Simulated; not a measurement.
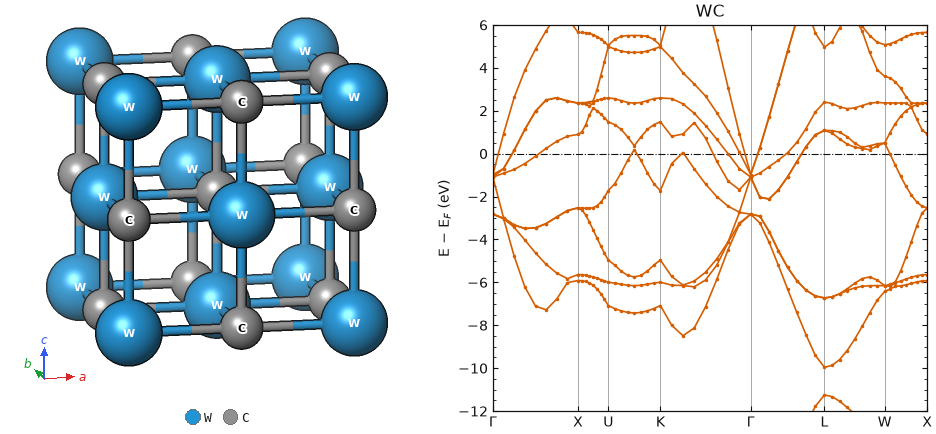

Band structure, beside the structure. Energies are counted from the Fermi level. The path runs straight from each named point to the next.

System: WC, space group Fm-3m, 2 atoms in the cell, a structure borrowed from another compound; a = 3.08 Å, b = 3.08 Å, c = 3.08 Å, α = 60.00°, β = 60.00°, γ = 60.00°.

Level of theory: DFT with PBE, PAW plane waves, no spin polarisation, 13×13×13 k mesh, 420 eV cutoff, Fermi-Dirac smearing of 0.062 eV.

Metal, semiconductor or insulator?

A metal: 5 bands cross the Fermi level along this path.

On which lines of the path do bands cross the Fermi level?

Bands cross the Fermi level on Γ–X, U–K, K–Γ, Γ–L and W–X, and not on X–U and L–W.

The structure was built from a prototype or by substitution, so it need not be a known phase. The cell is at 6 GPa in this functional. Spin-orbit coupling is left out, which matters for W.

The run behind this (2 atoms in its input) took 27 s of wall time on one thread (processor not recorded). The program was a development build.
